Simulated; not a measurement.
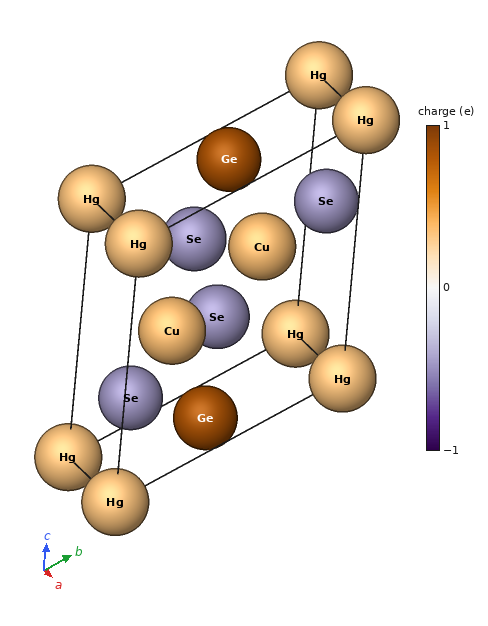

Shown here is a spheres-only view of the crystal, taken slightly off an axis. The lines enclose the simulation cell; boundary atoms appear with their images. The atoms of this Cu$_{2}$HgGeSe$_{4}$ cell are coloured by their Bader charge.

The calculation used an electronic-structure code, DFT, PAW plane waves, PBE, with plane-wave cutoff 420 eV, k-grid 5×5×5, Gaussian smearing of 0.091 eV, no spin polarisation.

Which way does the charge move?

Most positive: Ge; most negative: Se. Charges: about Cu +0.4 e; Hg +0.3 e; Ge +0.8 e; Se -0.5 e.

Note that this is a generated cell, made by putting these elements into a known structure type (the compound may or may not exist in this form), and that it hasn't been relaxed. A calculation with the program used it as input.

At this level of theory the cell isn't at rest (compressed, at 5 GPa), so its distances can differ from those at equilibrium, the more so the softer the solid.

Run time: the run behind this (8 atoms in its input) took 2.8 min on one thread (processor not recorded). The program was a development build.
